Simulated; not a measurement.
# In17Ga15As32: what the fields show

Input

```
crystal:
  lattice:
    - [11.7394, 0.0, 0.0]
    - [0.0, 11.7394, 0.0]
    - [0.0, 0.0, 11.7394]
  atoms:
    - { symbol: Ga, position: [0.0, 0.0, 0.0] }
    - { symbol: In, position: [0.0, 0.25, 0.25] }
    - { symbol: Ga, position: [0.25, 0.0, 0.25] }
    - { symbol: In, position: [0.25, 0.25, 0.0] }
    - { symbol: Ga, position: [0.0, 0.0, 0.5] }
    - { symbol: In, position: [0.0, 0.25, 0.75] }
    - { symbol: In, position: [0.25, 0.0, 0.75] }
    - { symbol: Ga, position: [0.25, 0.25, 0.5] }
    - { symbol: In, position: [0.0, 0.5, 0.0] }
    - { symbol: In, position: [0.0, 0.75, 0.25] }
    - { symbol: Ga, position: [0.25, 0.5, 0.25] }
    - { symbol: Ga, position: [0.25, 0.75, 0.0] }
    - { symbol: In, position: [0.0, 0.5, 0.5] }
    - { symbol: In, position: [0.0, 0.75, 0.75] }
    - { symbol: In, position: [0.25, 0.5, 0.75] }
    - { symbol: In, position: [0.25, 0.75, 0.5] }
    - { symbol: Ga, position: [0.5, 0.0, 0.0] }
    - { symbol: In, position: [0.5, 0.25, 0.25] }
    - { symbol: Ga, position: [0.75, 0.0, 0.25] }
    - { symbol: Ga, position: [0.75, 0.25, 0.0] }
    - { symbol: Ga, position: [0.5, 0.0, 0.5] }
    - { symbol: In, position: [0.5, 0.25, 0.75] }
    - { symbol: In, position: [0.75, 0.0, 0.75] }
    - { symbol: Ga, position: [0.75, 0.25, 0.5] }
    - { symbol: Ga, position: [0.5, 0.5, 0.0] }
    - { symbol: Ga, position: [0.5, 0.75, 0.25] }
    - { symbol: In, position: [0.75, 0.5, 0.25] }
    - { symbol: Ga, position: [0.75, 0.75, 0.0] }
    - { symbol: Ga, position: [0.5, 0.5, 0.5] }
    - { symbol: In, position: [0.5, 0.75, 0.75] }
    - { symbol: In, position: [0.75, 0.5, 0.75] }
    - { symbol: In, position: [0.75, 0.75, 0.5] }
    - { symbol: As, position: [0.125, 0.125, 0.125] }
    - { symbol: As, position: [0.125, 0.375, 0.375] }
    - { symbol: As, position: [0.375, 0.125, 0.375] }
    - { symbol: As, position: [0.375, 0.375, 0.125] }
    - { symbol: As, position: [0.125, 0.125, 0.625] }
    - { symbol: As, position: [0.125, 0.375, 0.875] }
    - { symbol: As, position: [0.375, 0.125, 0.875] }
    - { symbol: As, position: [0.375, 0.375, 0.625] }
    - { symbol: As, position: [0.125, 0.625, 0.125] }
    - { symbol: As, position: [0.125, 0.875, 0.375] }
    - { symbol: As, position: [0.375, 0.625, 0.375] }
    - { symbol: As, position: [0.375, 0.875, 0.125] }
    - { symbol: As, position: [0.125, 0.625, 0.625] }
    - { symbol: As, position: [0.125, 0.875, 0.875] }
    - { symbol: As, position: [0.375, 0.625, 0.875] }
    - { symbol: As, position: [0.375, 0.875, 0.625] }
    - { symbol: As, position: [0.625, 0.125, 0.125] }
    - { symbol: As, position: [0.625, 0.375, 0.375] }
    - { symbol: As, position: [0.875, 0.125, 0.375] }
    - { symbol: As, position: [0.875, 0.375, 0.125] }
    - { symbol: As, position: [0.625, 0.125, 0.625] }
    - { symbol: As, position: [0.625, 0.375, 0.875] }
    - { symbol: As, position: [0.875, 0.125, 0.875] }
    - { symbol: As, position: [0.875, 0.375, 0.625] }
    - { symbol: As, position: [0.625, 0.625, 0.125] }
    - { symbol: As, position: [0.625, 0.875, 0.375] }
    - { symbol: As, position: [0.875, 0.625, 0.375] }
    - { symbol: As, position: [0.875, 0.875, 0.125] }
    - { symbol: As, position: [0.625, 0.625, 0.625] }
    - { symbol: As, position: [0.625, 0.875, 0.875] }
    - { symbol: As, position: [0.875, 0.625, 0.875] }
    - { symbol: As, position: [0.875, 0.875, 0.625] }
scf:
  occupations: { method: gaussian, width: 0.01 }
output:
  forces: true
  stress: true
  eigenvalues: true
  write_density: true
  write_potential: true
  elf: true
  volumetric_format: npy
hamiltonian:
  xc: pbesol
relax:
  f_tol: 0.01
  max_steps: 60
kpoints:
  mp_grid: { grid: [2, 2, 2] }
```

Run with:

```sh
dft run input.yaml --threads 8 --pin off --max-ram 49152MiB --backend cpu --events-out ev --progress --plain --runs-dir out
```

Below, planes, directions and counts refer to the conventional cell (a = 11.74 Å, b = 11.74 Å, c = 11.74 Å, α = 90.00°, β = 90.00°, γ = 90.00°).

The fields are those of the run's last geometry, not of the input's.

Space group P1; a generated structure, not necessarily the stable one.

Computed with an electronic-structure code, DFT PBEsol, scalar-relativistic, plane waves, PAW.

Core electrons are frozen (PAW), and the valence fields are smoothed inside the atomic spheres.

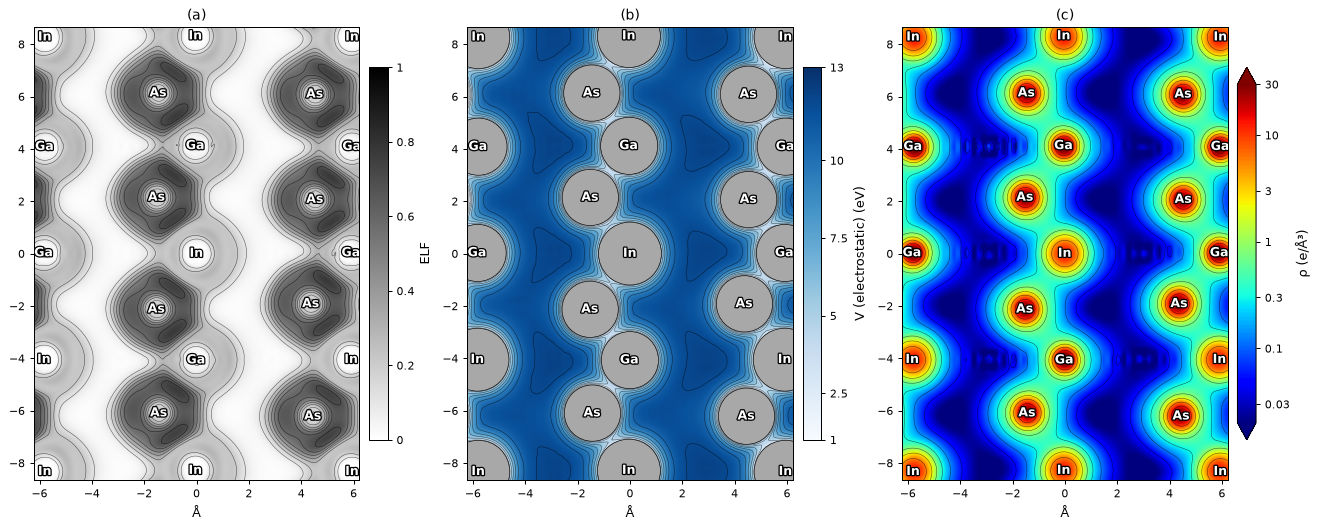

Figure 1. (a) ELF; (b) electrostatic potential (local pseudopotential plus Hartree) felt by an electron; (c) valence charge density (pseudo) on the (101) plane of the conventional cell. Grey discs cover the atomic cores in the potential map.

Question: What does the map show?

Answer:
- The plane passes through In, Ga and As nuclei.
- Ga–As (2.47 Å): ρ at the midpoint is about 0.48 e/Å³; the ELF peaks at about 0.75 between the atoms; localised, covalent bonding.
- In–As (2.60 Å): ρ is about 0.43 e/Å³ halfway; the ELF peaks at about 0.75 between the atoms.
- In–As (2.62 Å): ρ is about 0.42 e/Å³ halfway; the ELF peaks at about 0.75 between the atoms; a covalent bond.
- The density dies away to nearly zero in the voids.
- The features right at Ga lie inside the PAW spheres, where the map follows smoothed inner orbitals and isn't to be read closely.
- Outside the cores the potential energy rises away from the atoms and is highest about 2.3 Å from the nearest atoms; its zero is arbitrary.

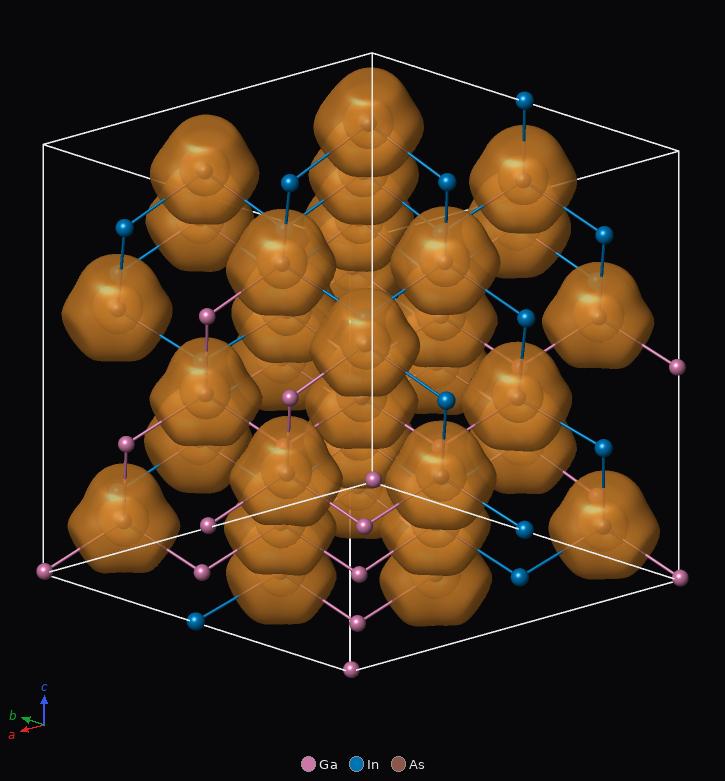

Figure 2. Isosurface of the electron localisation function at 0.55 (orange), seen at an oblique angle. Core shells and regions of very low density are left out. Sticks mark near contacts.

Question: Where are the electrons localised?

Answer: The ELF exceeds this value in 32 regions on As in which the atom's valence shell and bonds are merged, counted in one cell of 64 atoms. Regions shared between cells count once. Along the contacts the grid gives the following. Ga–As (2.44 Å): the ELF peaks at about 0.75 between the atoms; a shared electron pair. In–As (2.58 Å): the ELF peaks at about 0.75 between the atoms.

The PBEsol relaxation behind this (64 atoms in its input) took 14 min on 8 threads of Intel Xeon at 2.5 GHz (Skylake/Cascade Lake), with a peak memory of 26 GiB. The host was shared, and the program was a development build.
